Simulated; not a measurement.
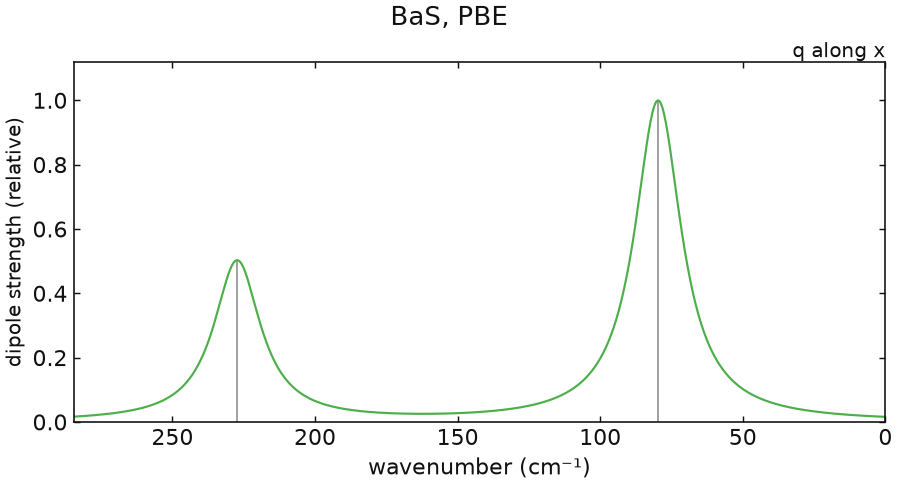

How it was computed, with an electronic-structure code: optical phonons of an insulator on the approach to the zone centre along x, y and z with the field of polar modes, imaginary frequencies are negative; plane waves with PAW datasets. Level: PBE, no spin polarisation.

wave cutoff 420 eV; k mesh 8×8×8; occupations fixed; pressure −1.6 GPa.

Structure:
```xyz
2
Lattice="3.8893 0.0000 0.0000 0.0000 3.8893 0.0000 0.0000 0.0000 3.8893" Properties=species:S:1:pos:R:3 pbc="T T T"
Ba    0.0000    0.0000    0.0000
S     1.9446    1.9446    1.9446
```

Figure. Polar optical modes, transverse and longitudinal, approaching the zone centre along x for BaS, space group Pm-3m (No. 221) (cell built by us, not taken from a database). Lines are broadened by Lorentzians of 20 cm⁻¹ full width; the spectrum is scaled to its strongest line.

The transverse (TO, twofold) lines lie at 79.7 and the longitudinal (LO) ones at 227.3 cm⁻¹, the same along x, y and z by the cubic symmetry.

Keep in mind: response not fully shown to be converged on the k mesh.

The PBE phonon run behind this needed 24 s on one thread (processor not recorded). Command: `dft run input.yaml --threads 1 --pin off --max-ram 1228MiB --backend cpu --events-out ev --progress --plain --runs-dir out`. The program was a development build.
